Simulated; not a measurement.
# Calculations on K16Cl

Part 1: Relaxation

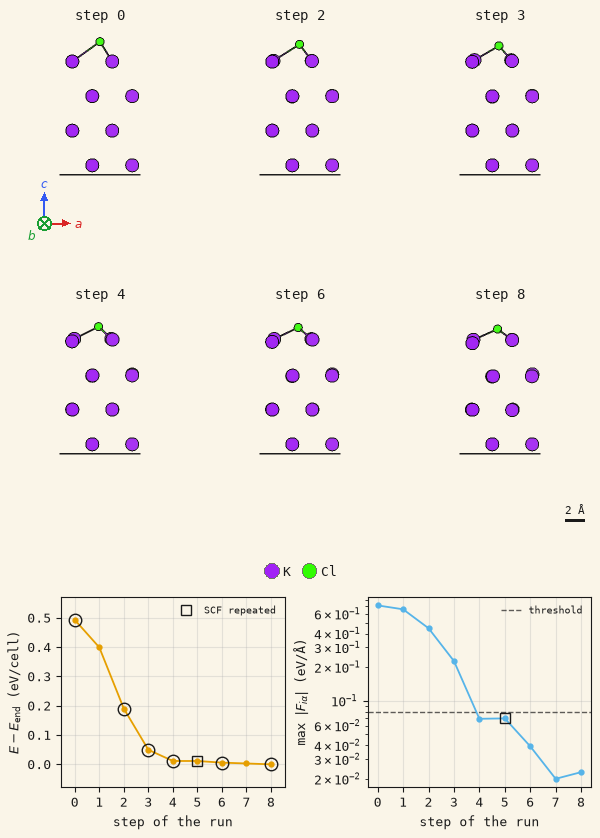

Frames of a constrained relaxation of a slab of composition K₁₆Cl, marked on the history of the run. A ball-and-stick model of the cell of the calculation, outlined in the plane, without the vacuum (origin shifted), seen along the b axis.

It is Cl on K(110), set down by a guess. The run prepares the start of a later molecular dynamics calculation, from a guessed geometry. 4 atoms are held fixed.

Level of theory: DFT PBEsol, scalar-relativistic, plane waves, PAW. Settings: plane-wave cutoff 420 eV; k-point mesh 2 × 2 × 1; occupations fermi dirac; smearing width 0.1 eV; no spin polarisation; atoms relaxed in a fixed cell; force threshold 0.08 eV/Å; at most 25 steps.

Describe the path.

The atom that moves furthest is the Cl atom (0.98 Å at 25° to the normal (−c side)). By element the largest moves are Cl 0.98 Å, K 0.28 Å. The cell stays as it was. Some distances before and after: Cl–K 3.662 → 2.929 Å, Cl–K 3.629 → 2.926 Å, Cl–K 3.127 → 2.939 Å. Bond angles that change, for instance: K–Cl–K 91.7° → 120.0°, K–Cl–K 83.3° → 97.3°, K–Cl–K 83.8° → 97.3°. After 7 accepted moves (8 points after the start) the energy has fallen by 0.493 eV per cell of the calculation. The largest force component left free by the constraints goes from 0.71 to 0.023 eV/Å. 1 step only repeated the SCF at the same geometry. From step 0 to 2: the Cl atom moves most (0.30 Å), energy −0.303 eV per cell of the calculation. From step 2 to 3: the Cl atom moves most (0.19 Å), energy −0.141 eV per cell of the calculation. From step 3 to 4: the Cl atom moves most (0.20 Å), energy −38.2 meV per cell of the calculation. From step 4 to 6: the Cl atom moves most (0.11 Å), energy −5.6 meV per cell of the calculation. From step 6 to 8: the Cl atom moves most (0.20 Å), energy −5.9 meV per cell of the calculation.

Limits of the set-up: the cell has an odd number of electrons but was run without spin polarisation; the program's low-accuracy preset was used.

Part 2: Dynamics

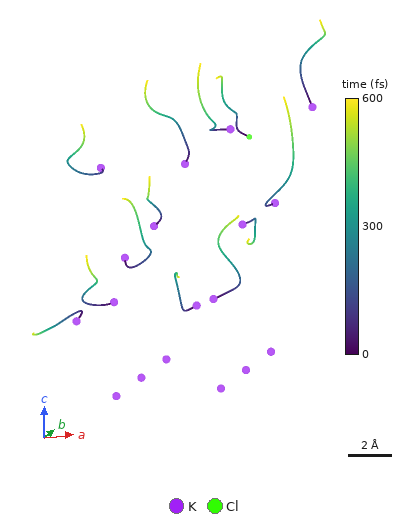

First-principles dynamics of Cl on K(110) (17 atoms in the cell), 600 fs long. It starts from the last geometry of an earlier run, with fresh velocities. Lines trace each atom's path, coloured by time; spheres stand at the starting positions. Fixed atoms have no trace. Seen slightly off an axis in the simulation cell, with the vacuum cut short.

These are results of DFT PBEsol, scalar-relativistic, plane waves, PAW, not measurements. Settings: plane-wave cutoff 420 eV; k-point mesh 2 × 2 × 1; Fermi-Dirac smearing 0.1 eV; low-accuracy preset; 4 atoms held fixed; Nosé-Hoover thermostat (NVT); set temperature 1400 K; time step 3 fs; thermostat time 5.0 fs.

> Describe the motion.

Root-mean-square distances from the starting positions over the second half, with the common drift of all atoms taken out: K 2.98 Å, Cl 2.87 Å. That is a large part of the typical shortest distance between atoms in the first frame, about 3.8 Å and still growing: the atoms leave their places as in a liquid. Over the second half the temperature averages 1400 K (spread ±17 K). The potential energy still changes at the end, so equilibrium isn't shown. The potential energy in the second half lies on average 64.9 meV per atom above the first frame. The conserved quantity stays between −0.0022 and 0.058 meV per atom of its start. A straight-line fit has a slope that amounts to +0.023 meV per atom over 600 fs (under 0.1 % of the mean kinetic energy), its mean offset in the second half is under 0.1 %, and the ripple about the line is 0.8 % of the kinetic energy's fluctuation. With a drift under 2 % and a ripple under 7 %, the integration is accurate. The thermostat's time constant is so short that it disturbs the motion.

Limits of the set-up: the cell has an odd number of electrons but was run without spin polarisation; the program's low-accuracy preset was used.

Part 3: Energy conservation

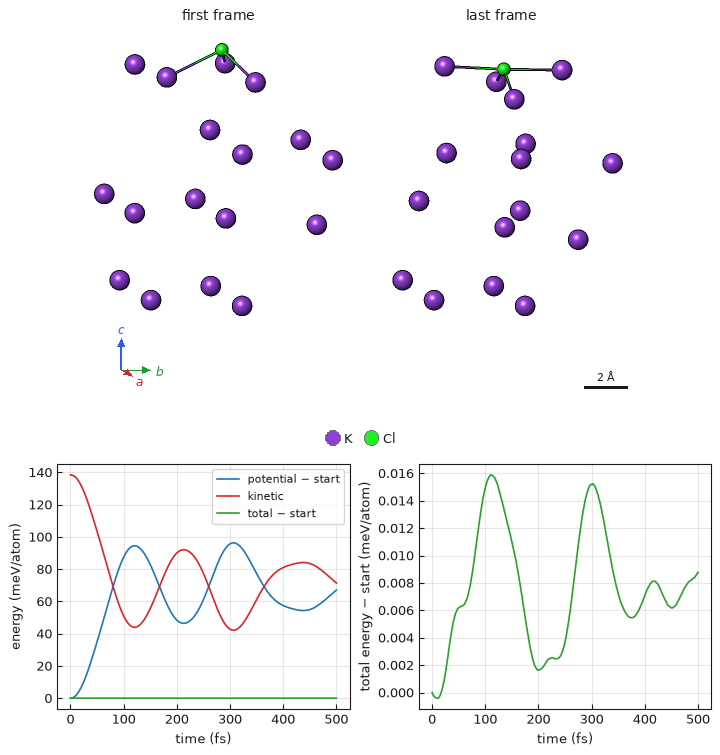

A Born-Oppenheimer molecular dynamics run of Cl on K(110) (17 atoms in the cell), 500 fs long. The picture is a ball-and-stick view of the simulation cell, with the vacuum cut short, seen slightly off an axis. Bonds to atoms that aren't drawn are left out.

The calculation used an electronic-structure code, DFT PBEsol, scalar-relativistic, plane waves, PAW. Run with plane-wave cutoff 420 eV; k-point mesh 2 × 2 × 1; Fermi-Dirac smearing 0.1 eV; low-accuracy preset; 4 atoms held fixed; constant energy (NVE); velocities drawn for 1400 K; time step 2 fs.

> Is this trajectory numerically sound?

The total energy stays between −0.00041 and 0.016 meV per atom of its start. A straight-line fit has a slope that amounts to +0.0013 meV per atom over 500 fs (under 0.1 % of the mean kinetic energy), its mean offset in the second half is under 0.1 %, and the ripple about the line is under 0.1 % of the kinetic energy's fluctuation. With a drift under 2 % and a ripple under 7 %, the integration is accurate. Over the second half the temperature averages 689 K (spread ±146 K). The first frame carries almost no forces, so kinetic energy first flows into potential energy: the temperature drops from 1400 to 444 K within 120 fs, and without a thermostat its mean stays below the start. The potential energy still changes at the end, so equilibrium isn't shown. The potential energy in the second half lies on average 70.2 meV per atom above the first frame.

Limits of the set-up: the cell has an odd number of electrons but was run without spin polarisation; the program's low-accuracy preset was used.

Cost: 18 min on 4 threads of AMD EPYC 7B13 (Zen 3), on a shared host, peak memory 3.5 GiB.
